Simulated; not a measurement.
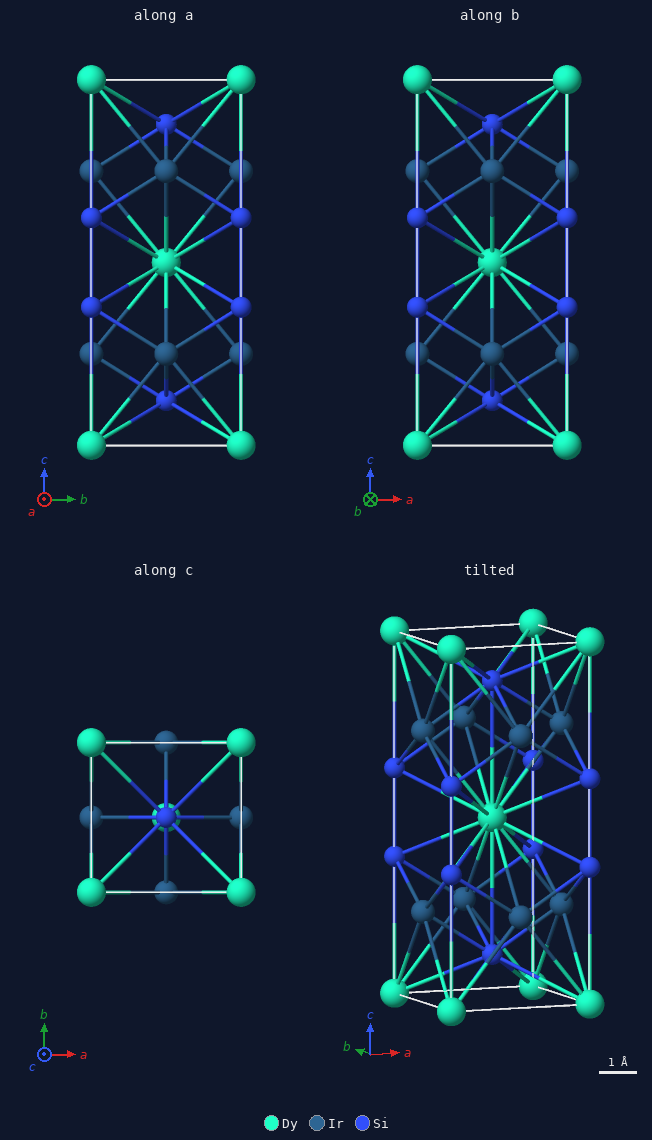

Shown here is a ball-and-stick view of the crystal, taken along the a axis, along the b axis, along the c axis and slightly off an axis. The conventional unit cell is drawn as a box.

Lattice parameters: a = 4.0880 Å, b = 4.0880 Å, c = 9.9866 Å, α = 90.000°, β = 90.000°, γ = 90.000°.

> Transcribe the picture into a CIF in P1 with every atom of the cell, with free fractional coordinates to two decimals.

```cif
data_structure
_symmetry_space_group_name_H-M 'P 1'
_symmetry_Int_Tables_number 1
_cell_length_a 4.0880
_cell_length_b 4.0880
_cell_length_c 9.9866
_cell_angle_alpha 90.000
_cell_angle_beta 90.000
_cell_angle_gamma 90.000
_cell_volume 166.89
loop_
_atom_site_label
_atom_site_type_symbol
_atom_site_fract_x
_atom_site_fract_y
_atom_site_fract_z
_atom_site_occupancy
Dy1 Dy 0.00 0.00 0.00 1
Ir1 Ir 0.00 0.50 0.25 1
Ir2 Ir 0.50 0.00 0.25 1
Si1 Si 0.00 0.00 0.38 1
Si2 Si 0.50 0.50 0.12 1
Dy2 Dy 0.50 0.50 0.50 1
Ir3 Ir 0.50 0.00 0.75 1
Ir4 Ir 0.00 0.50 0.75 1
Si3 Si 0.50 0.50 0.88 1
Si4 Si 0.00 0.00 0.62 1
```

It goes back to a structure type known for this compound. Earlier steps of the study, as a rule a relaxation of our own, may have changed the cell and positions, so they can lie some per cent off the listed ones. The program was used for an electronic-structure calculation on it.

At this level of theory the run's own cell isn't at rest (stretched, at -10 GPa), so its distances can differ from those at equilibrium, the more so the softer the solid.

Run time: the LDA single point behind this (5 atoms in its input) took 14 s of wall time on 4 threads of Arm Neoverse V2, with a peak memory of 0.75 GiB. Launch command: `dft run input.yaml --threads 4 --pin off --max-ram 7168MiB --backend cpu --events-out ev --progress --plain --runs-dir out`. The host was shared, so the time is rough. The program was a development build.
